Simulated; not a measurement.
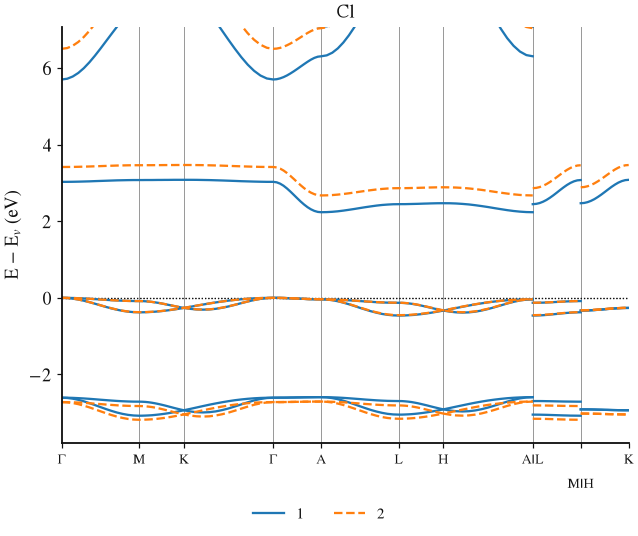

Band structures of Cl, space group P6/mmm (No. 191), 2 atoms in the cell, by two methods on the same cell. Each is counted from its own valence-band top.

Q: Which curve is which? The methods: PBE, r2SCAN.

A: 1 is PBE; 2 is r2SCAN. PBE gives a gap of 2.24 eV along the path and r2SCAN gives a gap of 2.67 eV along the path.

Settings. PBE: DFT PBE, scalar-relativistic, plane waves, PAW, no spin polarisation, 9×9×6 k mesh, 420 eV cutoff, Gaussian smearing of 0.02 eV. r2SCAN: DFT r2SCAN, scalar-relativistic, plane waves, PAW, no spin polarisation, 9×9×6 k mesh, 500 eV cutoff, Gaussian smearing of 0.02 eV.

The structure is an invented one, so it need not be a known or stable phase.

Cost: of two timed runs behind this (inputs of 2 atoms), the shorter took 17 s of wall time and the longer 25 s, on one thread of Intel Xeon Platinum 8488C (Sapphire Rapids). The hosts were shared, so the times are rough. The program was a development build.
